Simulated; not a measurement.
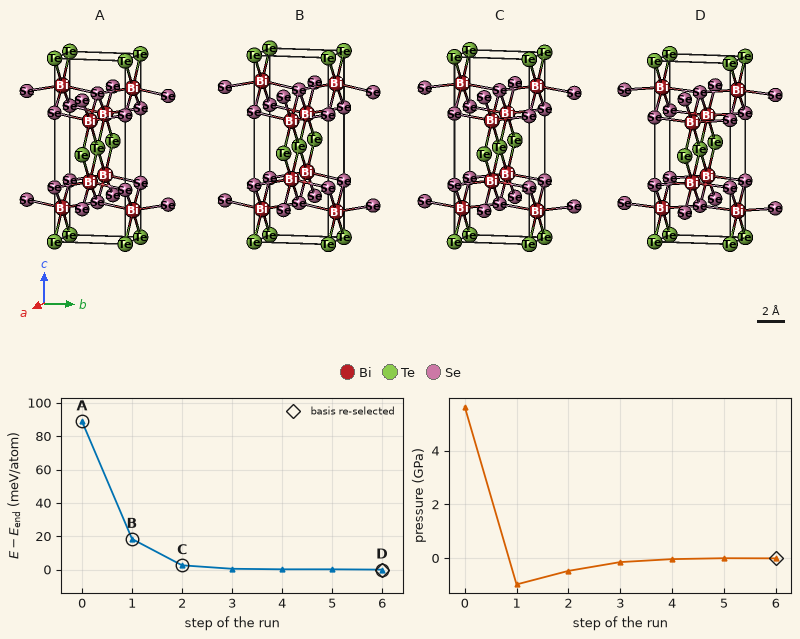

Frames of a relaxation of crystalline Bi$_{2}$TeSe$_{2}$ (built on the Y2TeS2-71 type type), marked on the history of the run. Style: ball-and-stick. Shown: the conventional cell (2 times the calculation's cell), slightly off an axis. Lengths and directions refer to the drawn axes.

The calculation used an electronic-structure code, DFT, PBEsol, plane waves, PAW. Settings: plane-wave cutoff 420 eV; k-point mesh 6 × 6 × 6; occupations fermi dirac; smearing width 0.03 eV; no spin polarisation; cell and atoms relaxed; force threshold 0.01 eV/Å; at most 120 steps.

Q: Describe the path.

A: After 5 accepted moves (6 points after the start) the energy has fallen by 88.9 meV per atom. Largest force component: 1.3 eV/Å at the start, 0.0034 eV/Å at the end. Pressure: 5.64 GPa at the start and −0.01 GPa at the end. The SCF was repeated once at an unchanged geometry on a basis and grid sized afresh for the cell, which shifted the energy by 0.2 meV per atom at most. The largest moves relative to the cell, 0.23 Å, are those of Se atoms. Largest moves by element: Se 0.23 Å, Bi 0.01 Å. Te stays in place. The drawn cell changes as follows: a 4.271 → 4.242 Å (−0.7 %), b 5.450 → 5.817 Å (+6.7 %), c 13.728 → 13.552 Å (−1.3 %); the volume changes by +4.6 %. Near-neighbour distances that change, for instance: Bi–Se 2.772 → 2.922 Å, Bi–Se 2.783 → 2.911 Å, Bi–Te 3.128 → 3.093 Å. Among the angles between lasting bonds that change: Se–Bi–Se 158.9° → 169.0°, Bi–Se–Bi 158.9° → 169.0°, Bi–Se–Bi 100.2° → 93.5°. The space group stays Immm (No. 71). The run took 120 s on 2 threads of Arm Neoverse N1 (shared host), peak memory 0.62 GiB. Energy changes below include the shifts from bases selected anew. From step 0 to 1: Bi atoms move most (0.15 Å), volume +8.6 %, energy −70.5 meV per atom. From step 1 to 2: Bi atoms move most (0.09 Å), volume −1.4 %, energy −15.8 meV per atom. From step 2 to 6: Se atoms move most (0.08 Å), volume −2.2 %, energy −2.6 meV per atom.

```csv
step,"E − E(0), meV/atom","largest force component, eV/Å","pressure, GPa","volume, Å³/atom",note
0,0.00,1.2999,5.64,31.960,
1,-70.47,0.6157,-0.98,34.698,
2,-86.27,0.0895,-0.47,34.210,
3,-88.35,0.0858,-0.15,33.608,
4,-88.66,0.0040,-0.04,33.449,
5,-88.67,0.0035,0.00,33.443,
6,-88.85,0.0034,-0.01,33.443,"same geometry, new basis"
```
